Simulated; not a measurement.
# KBr: one change and its effect

System: KBr (P6₃/mmc, 4 atoms in the cell).
Method of run 1: DFT, r2SCAN, plane waves, PAW, no spin polarisation.

The structure was built on a prototype by a generator. The geometry comes from this level: r2SCAN. Text and figures count atoms from 1; the logs count them from 0 in places.

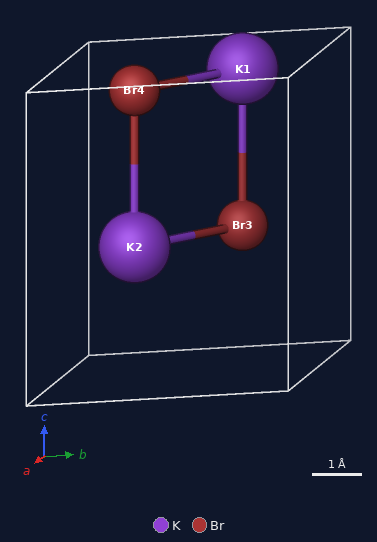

Fig. 1: The structure (ball-and-stick view of the cell of the calculation, seen slightly off an axis; atoms are numbered from 1 in the order of the input).

**Input, run 1**
```yaml
crystal:
  lattice:
    - [5.6185814693, 0.0, 0.0]
    - [-2.8092907347, 4.8658342857, 0.0]
    - [0.0, 0.0, 6.5538301001]
  atoms:
    - { symbol: K, position: [0.3333333333, 0.6666666667, -0.0625] }
    - { symbol: K, position: [0.6666666667, 0.3333333333, 0.4375] }
    - { symbol: Br, position: [0.3333333333, 0.6666666667, 0.4375] }
    - { symbol: Br, position: [0.6666666667, 0.3333333333, 0.9375] }
kpoints:
  mp_grid: { grid: [6, 6, 4] }
  band_path:
    path:
      - [0.0, 0.0, 0.0]
      - [0.5, 0.0, 0.0]
      - [0.3333333333, 0.3333333333, 0.0]
      - [0.0, 0.0, 0.5]
      - [0.5, 0.0, 0.5]
      - [0.3333333333, 0.3333333333, 0.5]
    npoints: 1
hamiltonian:
  xc: r2scan
scf:
  occupations: { method: fixed }
  n_extra_bands: 5
output:
  forces: true
  stress: true
  eigenvalues: true
```

Launched with:
```bash
dft run input.yaml --threads 2 --pin off --max-ram 2764MiB --backend cpu --events-out ev --progress --plain --runs-dir out
```

Hardware: 2 threads of Arm Neoverse V2, 24 GiB of memory available, shared host.

**Output, shortened to warnings, some set-up lines, iterations and results (run 1)**
```
Basis set: ecut = 500 eV, 4553 PW (Γ), exchange–correlation on 180×180×192 points (64 copies of the dense FFT grid, shifted against one another)
Symmetry: 24 space group operations
k-points: 21 of 144
Initial density: superposition of atomic densities (neutral atoms: chi_scale 0, normalization atom), corrected by the library's trained network
[...]
SCF iter   1: F=—  HF=-8678.324638 eV  |F-HF|=—  |Δ(HF+E_count)|=         —  Δρ=2.29e-3  dr2=8.79e-3  dr2_τ=5.28e-3  ethr=1.77e-3  ⟨swp⟩=5.6  Hψ=1860  notcnv=0  defer=54
SCF iter   2: F=—  HF=-8678.356601 eV  |F-HF|=—  |Δ(HF+E_count)|=   3.20e-2  Δρ=1.08e-3  dr2=1.45e-3  dr2_τ=9.31e-5  ethr=2.75e-5  ⟨swp⟩=3.6  Hψ=1025  notcnv=0  defer=63
SCF iter   3: F=—  HF=-8678.356858 eV  |F-HF|=—  |Δ(HF+E_count)|=   2.57e-4  Δρ=2.12e-4  dr2=8.41e-5  dr2_τ=6.73e-6  ethr=4.53e-6  ⟨swp⟩=2.0  Hψ=713  notcnv=0  defer=63
SCF iter   4: F=—  HF=-8678.357003 eV  |F-HF|=—  |Δ(HF+E_count)|=   1.45e-4  Δρ=4.71e-5  dr2=3.94e-6  dr2_τ=8.55e-7  ethr=2.63e-7  ⟨swp⟩=2.4  Hψ=769  notcnv=0  defer=63
SCF iter   5: F=—  HF=-8678.357008 eV  |F-HF|=—  |Δ(HF+E_count)|=   4.80e-6  Δρ=1.18e-5  dr2=2.66e-7  dr2_τ=2.55e-8  ethr=1.23e-8  ⟨swp⟩=2.5  Hψ=717  notcnv=0  defer=63
SCF iter   6: F=-8678.357009 eV  HF=-8678.357009 eV  |F-HF|=1.51e-8  |Δ(HF+E_count)|=   7.14e-7  Δρ=2.09e-6  dr2=1.30e-8  dr2_τ=2.41e-9  ethr=3.13e-10  ⟨swp⟩=13.1  Hψ=3282  …
SCF 1 converged in 6 iterations: F = -8678.357009 eV  dr2 = 1.30e-8
NSCF: frozen V_eff on 6 k-points
SCF converged after 6 iterations
Free energy (F): -8678.357009 eV
Harris-Foulkes:  -8678.357009 eV  (|F-HF|=1.51e-8)
Internal energy: -8678.357009 eV  (E = F + TS)
E sigma→0 (E₀):  -8678.357009 eV
Fermi energy:    -0.665184 eV
--- Per-component energies (eV) ---
  E_band       = -333.303348
  E_kinetic    = 777.603936
  E_local      = -2015.226040  (includes V_loc(G=0)·N_el)
  E_nonlocal   = 164.787192
  E_hartree    = 690.504673
  E_xc         = -771.169180
  E_vxc        = -604.730044  (∫ρ·V_xc dr)
  E_paw        = -6115.956168  (= ΣΔE_a)
  E_vpaw       = -71.381658  (= ΣTr[D̂ρ^β])
  E_aug_tail   = -0.000005  (compensation charges beyond the density's cutoff)
  E_vtau       = 34.636216  (kinetic-family band-sum trace: ∫τ·v_τ [+ j·A + Jᵃ·Aᵃ] dr)
  E_ewald      = -1408.192660
  E_core_change = -0.708758  (= ΣΔE_core)
  E_smearing   = -0.000000  (= −TS)
  E_closure    = -0.000000  (closes the sum)
  Σ components = -8678.357009   (vs F -8678.357009, Δ=0.00e0)
--- Forces (eV/Å), atoms counted from 1 ---
  atom   1  K     -0.00000000    -0.00000000     0.00000000
  atom   2  K      0.00000000     0.00000000    -0.00000000
  atom   3  Br    -0.00000000    -0.00000000     0.00000000
  atom   4  Br     0.00000000     0.00000000    -0.00000000
  max |Σ_I F_I| component: 2.31e-18 eV/Å
--- Stress (GPa, compression-positive) ---
        0.012360       0.000000       0.000000
       -0.000000       0.012360      -0.000000
        0.000000      -0.000000       0.016560
  P = ⅓ Tr σ = 0.0138 GPa (0.138 kbar)
```

Run 2 used a changed input.

**The two runs side by side**

| quantity | run 1 | run 2 |
| --- | --- | --- |
| outcome | converged | converged |
| free energy per atom (eV) | −2169.5893 | −2162.2091 |
| gap on the mesh (eV) | 4.76 | 4.19 |
| pressure (GPa) | 0.01 | 0.39 |
| largest force (eV/Å) | 0.000 | 0.000 |
| SCF iterations | 6 | 6 |
| irreducible k-points | 21 | 21 |
| plane waves at Γ | 4553 | 3549 |
| wall time (shared host) | 6.6 s | 3.1 s |

Which change of the input explains these differences?

The change (lines with − go, lines with + come):
```diff
-  xc: r2scan
+  xc: pbe
```

The total energies belong to different methods, so their difference says nothing on which is more stable or more accurate. The gap on the mesh goes from 4.76 to 4.19 eV. The pressure goes from 0.01 to 0.39 GPa. The functional changes from r2SCAN to PBE. The number of SCF iterations is the same. The default cutoff goes from 500 to 420 eV with the change. The plane waves at Γ go from 4553 to 3549. On the same kind of shared host run 2 took about 0.47 times as long.

**Output, shortened to warnings, some set-up lines, iterations and results (run 2)**
```
Basis set: ecut = 420 eV, 3549 PW (Γ), exchange–correlation on 80×80×90 points (8 copies of the dense FFT grid, shifted against one another)
Symmetry: 24 space group operations
k-points: 21 of 144
Initial density: superposition of atomic densities (neutral atoms: chi_scale 0, normalization atom), corrected by the library's trained network
[...]
SCF iter   1: F=—  HF=-8648.836825 eV  |F-HF|=—  |Δ(HF+E_count)|=         —  Δρ=1.72e-4  dr2=5.79e-5  ethr=1.77e-3  ⟨swp⟩=5.6  Hψ=1930  notcnv=0  defer=58
SCF iter   2: F=—  HF=-8648.836440 eV  |F-HF|=—  |Δ(HF+E_count)|=   3.85e-4  Δρ=1.24e-4  dr2=3.78e-5  ethr=1.81e-7  ⟨swp⟩=3.0  Hψ=1266  notcnv=0  defer=63
SCF iter   3: F=—  HF=-8648.836514 eV  |F-HF|=—  |Δ(HF+E_count)|=   7.36e-5  Δρ=4.52e-5  dr2=6.48e-6  ethr=1.18e-7  ⟨swp⟩=2.4  Hψ=747  notcnv=0  defer=63
SCF iter   4: F=—  HF=-8648.836530 eV  |F-HF|=—  |Δ(HF+E_count)|=   1.63e-5  Δρ=3.33e-5  dr2=3.07e-6  ethr=2.03e-8  ⟨swp⟩=2.3  Hψ=642  notcnv=0  defer=63
SCF iter   5: F=—  HF=-8648.836529 eV  |F-HF|=—  |Δ(HF+E_count)|=   6.09e-7  Δρ=1.42e-5  dr2=4.72e-7  ethr=9.60e-9  ⟨swp⟩=2.0  Hψ=543  notcnv=0  defer=63
SCF iter   6: F=-8648.836529 eV  HF=-8648.836529 eV  |F-HF|=1.91e-8  |Δ(HF+E_count)|=   1.45e-7  Δρ=3.16e-6  dr2=2.60e-8  ethr=3.13e-10  ⟨swp⟩=11.5  Hψ=3191  notcnv=0
SCF 1 converged in 6 iterations: F = -8648.836529 eV  dr2 = 2.60e-8
NSCF: frozen V_eff on 6 k-points
SCF converged after 6 iterations
Free energy (F): -8648.836529 eV
Harris-Foulkes:  -8648.836529 eV  (|F-HF|=1.91e-8)
Internal energy: -8648.836529 eV  (E = F + TS)
E sigma→0 (E₀):  -8648.836529 eV
Fermi energy:    -0.281961 eV
--- Per-component energies (eV) ---
  E_band       = -311.818248
  E_kinetic    = 776.489938
  E_local      = -2015.797496  (includes V_loc(G=0)·N_el)
  E_nonlocal   = 165.690207
  E_hartree    = 690.714799
  E_xc         = -800.978975
  E_vxc        = -538.907340  (∫ρ·V_xc dr)
  E_paw        = -6056.762336  (= ΣΔE_a)
  E_vpaw       = -80.720333  (= ΣTr[D̂ρ^β])
  E_aug_tail   = -0.000007  (compensation charges beyond the density's cutoff)
  E_ewald      = -1408.192660
  E_smearing   = -0.000000  (= −TS)
  E_closure    = -0.000000  (closes the sum)
  Σ components = -8648.836529   (vs F -8648.836529, Δ=0.00e0)
--- Forces (eV/Å), atoms counted from 1 ---
  atom   1  K     -0.00000000    -0.00000000     0.00000000
  atom   2  K      0.00000000     0.00000000    -0.00000000
  atom   3  Br    -0.00000000    -0.00000000     0.00000000
  atom   4  Br     0.00000000     0.00000000    -0.00000000
  max |Σ_I F_I| component: 9.25e-18 eV/Å
--- Stress (GPa, compression-positive) ---
        0.343106      -0.000000       0.000000
       -0.000000       0.343106      -0.000000
        0.000000      -0.000000       0.490491
  P = ⅓ Tr σ = 0.3922 GPa (3.922 kbar)
```
